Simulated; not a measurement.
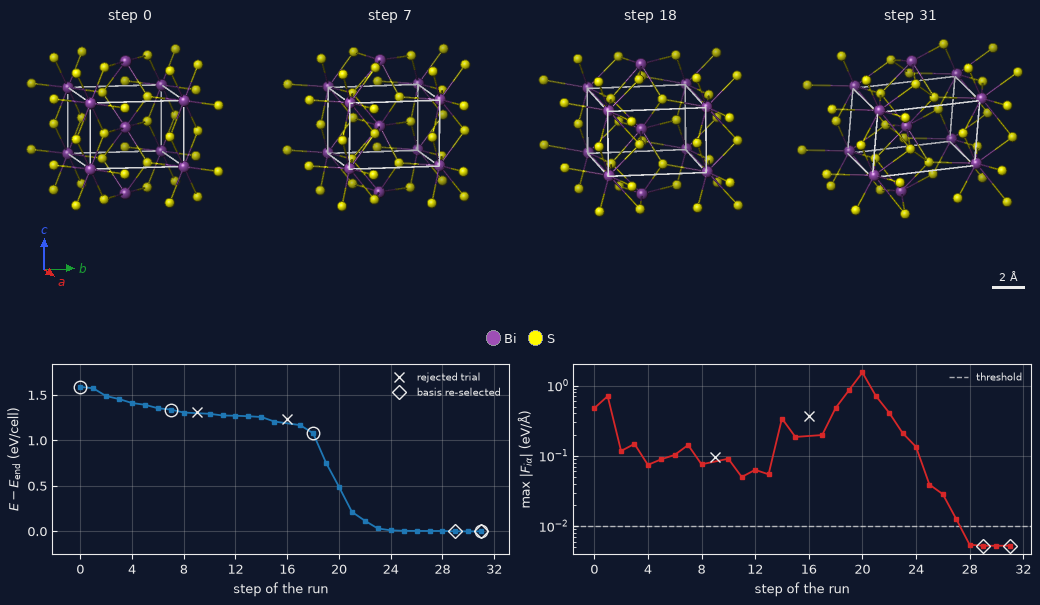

Frames of a relaxation of crystalline BiS2 (built on the MgH2-136 type type), marked on the history of the run. The picture is a ball-and-stick view of the cell of the calculation, seen slightly off an axis.

Case: shaken.

Method: DFT, PBEsol, plane waves, PAW. Settings: plane-wave cutoff 420 eV; k-point mesh 4 × 4 × 4; occupations fermi dirac; smearing width 0.05 eV; no spin polarisation; cell and atoms relaxed; force threshold 0.01 eV/Å; at most 120 steps.

Describe the path.

Over 27 accepted moves (31 points after the start) the energy falls by 1.590 eV per cell of the calculation. The largest force component goes from 0.48 to 0.0052 eV/Å. The pressure goes from 0.65 to 0.01 GPa. The line search rejected the trial steps at points 9, 16 of the run, counted from 0. The SCF was repeated twice at an unchanged geometry on a basis and grid sized afresh for the cell, which shifted the energy by 4.0 meV per cell of the calculation at most. The atom that moves furthest relative to the cell is an S atom (1.45 Å along [1 2 −2]). Largest moves by element: S 1.45 Å, Bi 0.66 Å. The volume changes by −7.8 %, with a 6.119 → 5.617 Å (−8.2 %), b 6.124 → 6.638 Å (+8.4 %), c 4.272 → 4.151 Å (−2.8 %), α 90.7° → 79.2°, β 89.2° → 102.0°, γ 89.9° → 85.2°. Near-neighbour distances that change, for instance: Bi–S 4.560 → 2.789 Å, S–S 3.788 → 2.078 Å, Bi–S 4.659 → 3.219 Å, Bi–S 2.742 → 3.241 Å. New near contacts form: Bi–S (4.56 → 2.79 Å), S–S (3.79 → 2.08 Å). Among the angles between lasting bonds that change: S–Bi–S 91.2° → 147.0°, S–Bi–S 177.2° → 128.3°, S–Bi–S 179.1° → 145.7°. The space group stays P1 (No. 1). Energy changes below include the shifts from bases selected anew. From step 0 to 7: an S atom moves most (0.82 Å), volume −6.9 %, energy −0.250 eV per cell of the calculation. From step 7 to 18: an S atom moves most (0.35 Å), volume −2.9 %, energy −0.260 eV per cell of the calculation. From step 18 to 31: an S atom moves most (0.47 Å), volume +2.0 %, energy −1.080 eV per cell of the calculation.

Run time: the PBEsol relaxation behind this (6 atoms in its input) needed 5.2 min on 2 threads of Arm Neoverse V1, with a peak memory of 0.46 GiB. Command: `dft run input.yaml --threads 2 --pin off --max-ram 2211MiB --backend cpu --events-out ev --progress --plain --runs-dir out`. The host was shared, and the program was a development build.
